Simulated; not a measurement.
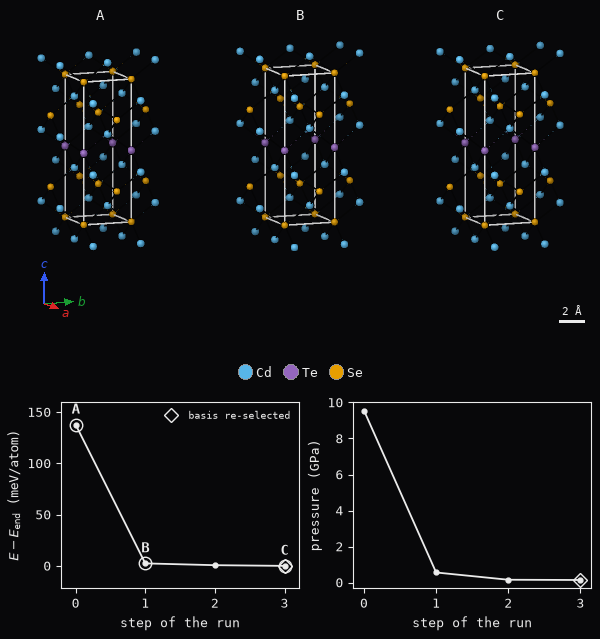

Frames of a relaxation of a crystal of Cd₄TeSe₃ (a generated structure, set up in P-4m2) (coarse preliminary run), marked on the history of the run. A ball-and-stick model of the cell of the calculation, seen slightly off an axis.

The calculation used DFT PBE, scalar-relativistic, plane waves, PAW. (plane-wave cutoff 420 eV; k-point mesh 4 × 4 × 2; occupations gaussian; smearing width 0.1 eV; no spin polarisation; cell and atoms relaxed; force threshold 0.04 eV/Å; at most 70 steps)

### Describe the path.

The largest moves relative to the cell, 0.17 Å, are those of Cd atoms. Largest moves by element: Cd 0.17 Å, Se 0.12 Å. Te stays in place. Cell: a = b 4.238 → 4.465 Å (+5.4 %), c 11.988 → 12.524 Å (+4.5 %). Volume +16.0 %. Near-neighbour distances that change, for instance: Cd–Te 2.595 → 2.830 Å, Cd–Se 2.595 → 2.695 Å. Bond angles that change, for instance: Te–Cd–Te 109.5° → 104.2°, Cd–Te–Cd 109.5° → 104.2°, Cd–Te–Cd 109.5° → 112.2°. The space group stays P-4m2 (No. 115). After 2 accepted moves (3 points after the start) the energy has fallen by 138 meV per atom. The largest force component goes from 1.3 to 0.023 eV/Å. The pressure goes from 9.55 to 0.14 GPa. The SCF was repeated once at an unchanged geometry on a basis and grid sized afresh for the cell, which shifted the energy by 0.7 meV per atom at most. From step 0 to 1: Cd atoms move most (0.18 Å), volume +14.9 %, energy −135 meV per atom. From step 1 to 3: Cd atoms move most (0.03 Å), volume +0.9 %, energy −2.4 meV per atom.

```
step  E − E(0), meV/atom  largest force component, eV/Å  pressure, GPa  volume, Å³/atom                      note
   0                0.00                         1.2686           9.55           26.916                          
   1             -135.32                         0.1619           0.56           30.931                          
   2             -137.06                         0.0227           0.15           31.214                          
   3             -137.74                         0.0226           0.14           31.214  same geometry, new basis
```

The PBE cell relaxation behind this (8 atoms in its input) took 2.3 min on one thread of Intel Xeon at 2.5 GHz (Skylake/Cascade Lake), with a peak memory of 0.6 GiB. Launch command: `dft run input.yaml --threads 1 --pin off --max-ram 2560MiB --backend cpu --events-out ev --progress --plain --runs-dir out`. The host was shared, and the program was a development build.
